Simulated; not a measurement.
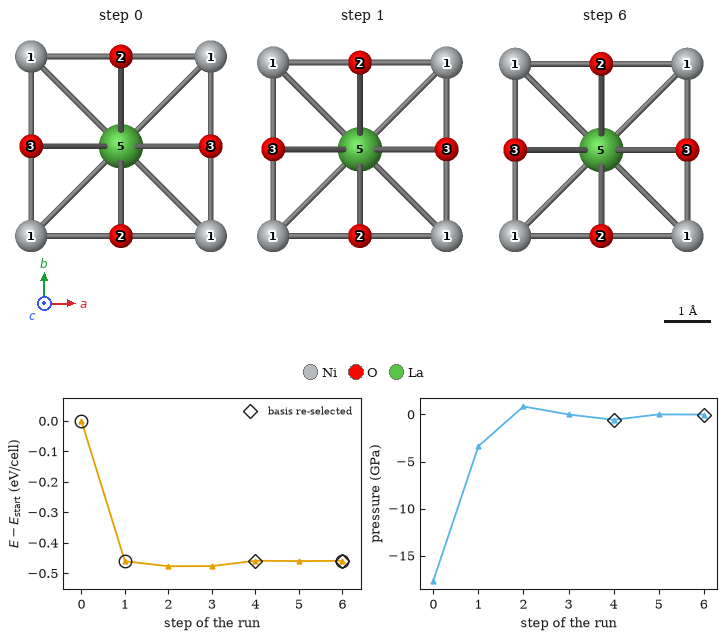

Frames of a relaxation of a crystal of LaNiO$_{3}$ (a generated structure, set up in Pm-3m), marked on the history of the run. A ball-and-stick model of the cell of the calculation, seen along the c axis.

The start is a swapped structure (perovskite).

Computed with DFT, PAW plane waves, PBEsol+U. (plane-wave cutoff 420 eV; k-point mesh 6 × 6 × 6; occupations gaussian; smearing width 0.0501 eV; collinear spin; U = 5.14 eV on Ni d; cell and atoms relaxed; force threshold 0.03 eV/Å; at most 40 steps)

Question: Describe the path.

Answer: The atoms keep their places relative to the cell (all moves are under 0.005 Å). The volume changes by −11.8 %, with a = b = c 3.973 → 3.811 Å (−4.1 %). Among the contacts that change: La–Ni 3.441 → 3.300 Å, La–O 2.810 → 2.695 Å, Ni–O 1.987 → 1.905 Å. The space group stays Pm-3m (No. 221). After 4 accepted moves (6 points after the start) the energy has fallen by 0.459 eV per cell of the calculation. All forces vanish by symmetry, so only the cell relaxes. The pressure goes from −17.66 to −0.01 GPa. At 2 points the geometry stayed and the basis and grid were re-selected for the new cell (energy shift of 17.5 meV per cell of the calculation at most each time). Energy changes below include the shifts from bases selected anew. From step 0 to 1: volume −9.9 %, energy −0.461 eV per cell of the calculation. From step 1 to 6: volume −2.1 %, energy +1.4 meV per cell of the calculation.

Timing: the run behind this (5 atoms in its input) took 43 s of wall time on 2 threads of Arm Neoverse V1, with a peak memory of 0.46 GiB. Launch command: `dft run input.yaml --threads 2 --pin off --max-ram 4096MiB --backend cpu --events-out ev --progress --plain --runs-dir out`. The host was shared, and the program was a development build.
